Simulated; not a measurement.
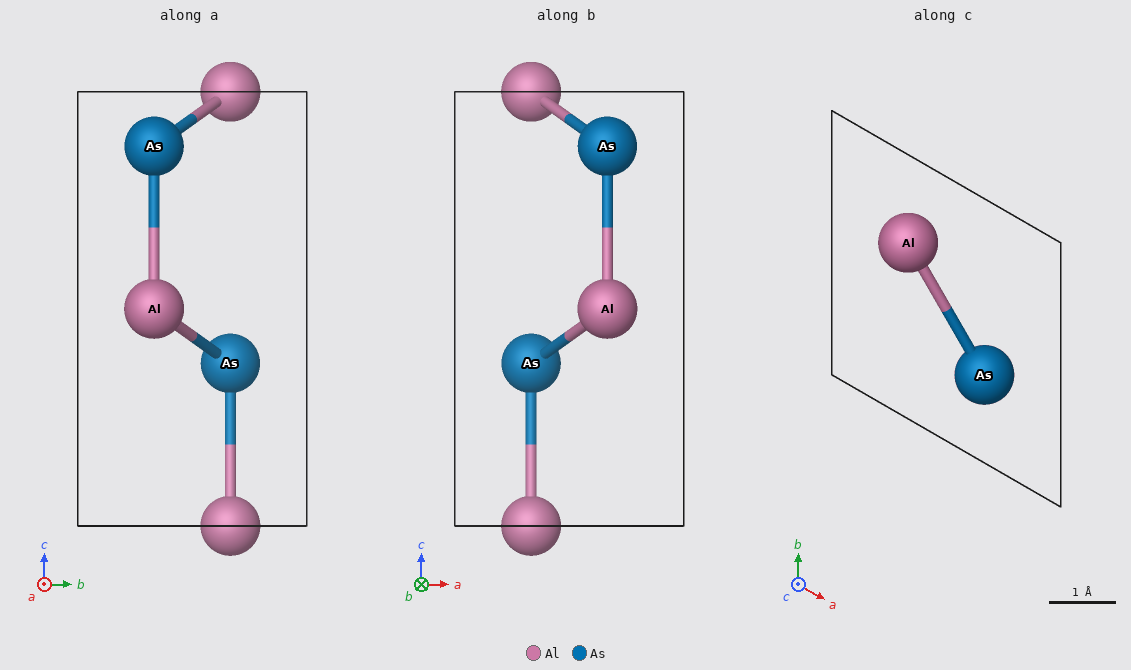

Shown here is a ball-and-stick view of the crystal, taken along the a axis, along the b axis and along the c axis. The parallelepiped is the conventional unit cell.

Lattice parameters: a = 4.0070 Å, b = 4.0070 Å, c = 6.5841 Å, α = 90.000°, β = 90.000°, γ = 120.000°.

Question: Put the structure into a CIF in P1 with every atom of the cell.

Answer:
```cif
data_structure
_symmetry_space_group_name_H-M 'P 1'
_symmetry_Int_Tables_number 1
_cell_length_a 4.0070
_cell_length_b 4.0070
_cell_length_c 6.5841
_cell_angle_alpha 90.000
_cell_angle_beta 90.000
_cell_angle_gamma 120.000
_cell_volume 91.55
loop_
_atom_site_label
_atom_site_type_symbol
_atom_site_fract_x
_atom_site_fract_y
_atom_site_fract_z
_atom_site_occupancy
Al1 Al 0.3333 0.6667 0.0003 1
Al2 Al 0.6667 0.3333 0.5003 1
As1 As 0.3333 0.6667 0.3747 1
As2 As 0.6667 0.3333 0.8747 1
```

Provenance: a structure type filled with these elements by a generator (whether the compound takes this form wasn't checked). Earlier steps of the study, as a rule a relaxation of our own, may have changed the cell and positions, so they can lie some per cent off the listed ones. It went into a calculation with the program.

Run time: the run behind this (4 atoms in its input) needed 2 min of wall time on 2 threads of AMD EPYC 7R13 (Zen 3), with a peak memory of 1.6 GiB. The command was `dft run input.yaml --threads 2 --pin off --max-ram 29491MiB --backend cpu --events-out ev --progress --plain --runs-dir out`. The host was shared, and the program was a development build.
